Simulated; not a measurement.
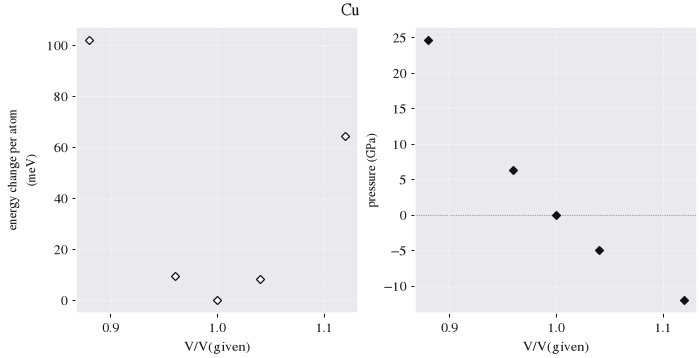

The picture above shows the energy change per atom and pressure against V/V(given) for Cu, space group Pm-3m (No. 221).

Cell as given: a = 2.327 Å, b = 2.327 Å, c = 2.327 Å, α = 90.00°, β = 90.00°, γ = 90.00°; 1 atom.

Calculation: plane-wave DFT, scalar-relativistic PAW made under PBE with cores redone for the functional, no dispersion; the given relaxed cell is scaled uniformly, energy at zero smearing counts from the unscaled cell, pressure at the given Fermi-Dirac smearing is positive in compression. Level: LDA, no spin polarisation.

wave cutoff 420 eV; smearing width 0.1 eV; k mesh 15×15×15.

V(given) is 12.60 Å³/atom.

The points at V/V(given) 0.92 and 1.08 are left out of the plot. What values does the calculation give there?

```csv
V/V(given),energy change per atom (meV),pressure (GPa)
0.92,41,14.38
1.08,31,-8.95
```

Cost: 7 timed runs behind this took 0.8 to 1.5 s of wall time each (median 1 s), on 2 threads of Arm Neoverse V1. The hosts were shared, and the program was a development build.
